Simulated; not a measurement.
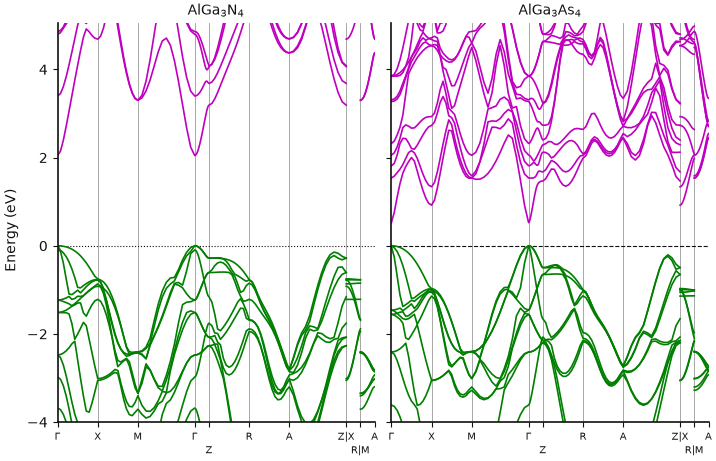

Band structures of two compounds with space group P-4m2 and 8 atoms in the cell that differ in one element, each in its own cell. Zero is the valence-band top, or the Fermi level for a metal. DFT PBE, scalar-relativistic, plane waves, PAW, no spin polarisation.

**What does putting As in place of N do to the gap?**

Gaps along the path: AlGa₃N₄ 2.05 eV (direct), at 11.5 Å³ per atom; AlGa₃As₄ 0.52 eV (direct), at 23.7 Å³ per atom. Going from N to the heavier As narrows the gap by 1.52 eV.

AlGa₃N₄ and AlGa₃As₄: the structure is an invented one, so it need not be a known or stable phase.

Run times: of two timed runs behind this (PBE single point), the shorter took 2.3 min of wall time and the longer 4 min, on 1 to 4 threads of Arm Neoverse V2 or Intel Xeon Platinum 8259CL (Skylake/Cascade Lake). Shared hosts; development build.
